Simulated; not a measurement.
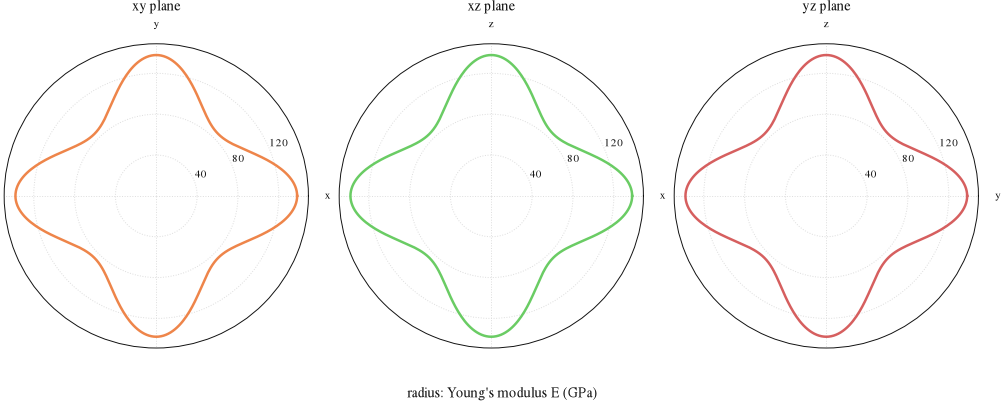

The figure shows the Young's modulus as a function of direction in the xy, xz and yz planes for CaF₂, space group Fm-3m (No. 225) (cell built by us, not taken from a database).

The given structure:
```
CELL_PARAMETERS angstrom
0.00000 2.75546 2.75546
2.75546 0.00000 2.75546
2.75546 2.75546 0.00000
ATOMIC_POSITIONS crystal
Ca 0.00000 0.00000 0.00000
F 0.75000 0.75000 0.75000
F 0.25000 0.25000 0.25000
```

Method: elastic stress-strain coefficients at zero temperature from small strains of the given cell, Voigt order xx yy zz yz xz xy, Cartesian axes of the cell vectors; plane waves with PAW datasets, Γ-centred k mesh. Level: PBE, no spin polarisation.

```tsv
setting	value
wave cutoff	420 eV
k mesh	8×8×8
occupations	fixed
ions	relaxed
strain amplitude	0.002
```

Q: How anisotropic is Young's modulus?

A: Over all directions E runs from 76 to 138 GPa, a ratio of 1.81.

Q: What is E along the Cartesian axes and along their diagonal?

A: E is 138 GPa along x, y and z alike, and 76 GPa along the body diagonal x + y + z.

The PBE elastic-constant run behind this (3 atoms in its input) took 33 s of wall time on one thread of Intel Xeon at 2.7 GHz, with a peak memory of 0.38 GiB. Launch command: `dft run input.yaml --threads 1 --pin off --max-ram 2560MiB --backend cpu --events-out ev --progress --plain --runs-dir out`. The host was shared, and the program was a development build.
